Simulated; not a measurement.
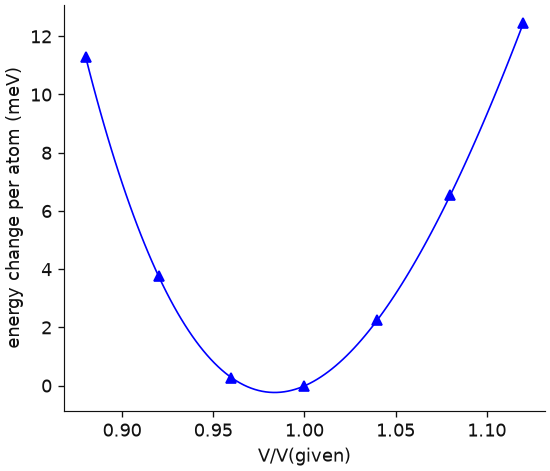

The plot gives the computed energy change per atom against V/V(given).

Computed with an electronic-structure code: plane-wave DFT, scalar-relativistic PAW made under PBE with cores redone for the functional, no dispersion; the given relaxed cell is scaled uniformly, energy at zero smearing counts from the unscaled cell, pressure at the given Fermi-Dirac smearing is positive in compression. Level: BLYP, no spin polarisation.

For which of these solids was it computed?
A. Y, Im-3m (No. 229), 33.9 Å³/atom
B. Hf, Im-3m (No. 229), 22.9 Å³/atom
C. Mn, P6_3/mmc (No. 194), 11.1 Å³/atom
D. Sr, Pm-3m (No. 221), 62.4 Å³/atom

Answer. D, Sr: energy change per atom from 0.00 meV to 12.45 meV, V0 61.38 Å³/atom, B0 4.4 GPa. The others give: Y, energy change per atom from 0.00 meV to 63.84 meV, V0 33.75 Å³/atom, B0 37.9 GPa; Mn, energy change per atom from 0 meV to 154 meV, V0 11.09 Å³/atom, B0 254 GPa; Hf, energy change per atom from 0 meV to 114 meV, V0 22.84 Å³/atom, B0 95.9 GPa.

For Mn, limits of the calculation: held non-magnetic: a magnetic state may lie lower.

Timing: 28 timed runs behind this (BLYP equation of state) took 0.49 to 7.7 s of wall time each (median 1.1 s), on 2 threads of Arm Neoverse V1 or Intel Xeon 6975P-C (Granite Rapids), where recorded. Some hosts were shared, so the times are rough. The program was a development build.
